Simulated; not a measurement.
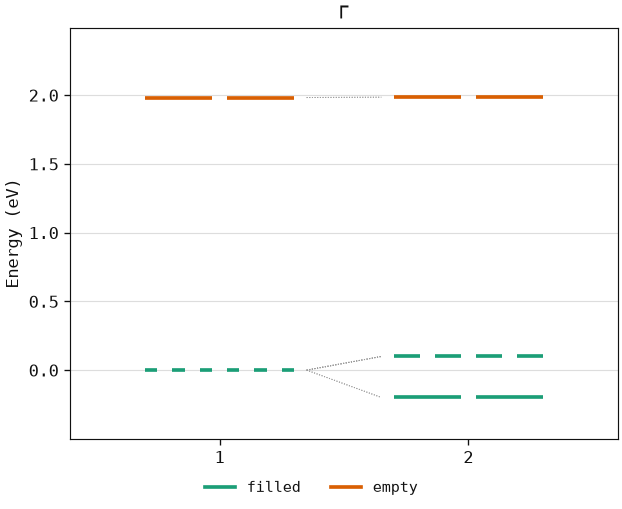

Levels at Γ, each bar one state with spin counted. Zero is the valence top without spin-orbit coupling, and the two sets are aligned on the mean of the six top valence states at Γ.

System: zincblende AlAs, space group F-43m, 2 atoms in the primitive cell, relaxed with r2SCAN; cubic a = 5.678 Å. Run without spin-orbit coupling: PBE, built-in PAW set, 8×8×8 k mesh, 420 eV cutoff, Fermi-Dirac smearing of 0.02 eV. Run with it: PBE, built-in PAW set, 8×8×8 k mesh, 420 eV cutoff, fixed occupations. Neither carries moments.

Which column includes spin-orbit coupling?

Answer. Column 2: it splits levels that are degenerate in column 1.

How does spin-orbit coupling split the valence top at Γ?

Answer. The threefold valence top at Γ (six states with spin) splits into a fourfold level on top and a twofold one 0.30 eV below it, the split-off level.

What happens to the direct gaps?

Answer. The vertical gap goes from 1.98 to 1.89 eV at Γ. A third of the splitting is 0.10 eV, which accounts for the change at Γ: the fourfold level rises by about that much.

And the smallest gap over all k points computed?

Answer. It narrows from 1.46 eV (valence top at Γ, conduction bottom at X) to 1.36 eV.

LDA, GGA and most meta-GGA functionals understate gaps.

Run times: of two timed runs behind this (inputs of 2 atoms), the shorter needed 0.92 s of wall time and the longer 4.7 s, on 2 to 4 threads of Arm Neoverse V2 (where recorded). Among them: PBE band structure, 0.92 s on 4 threads. Some hosts were shared, so the times are rough. The program was a development build.
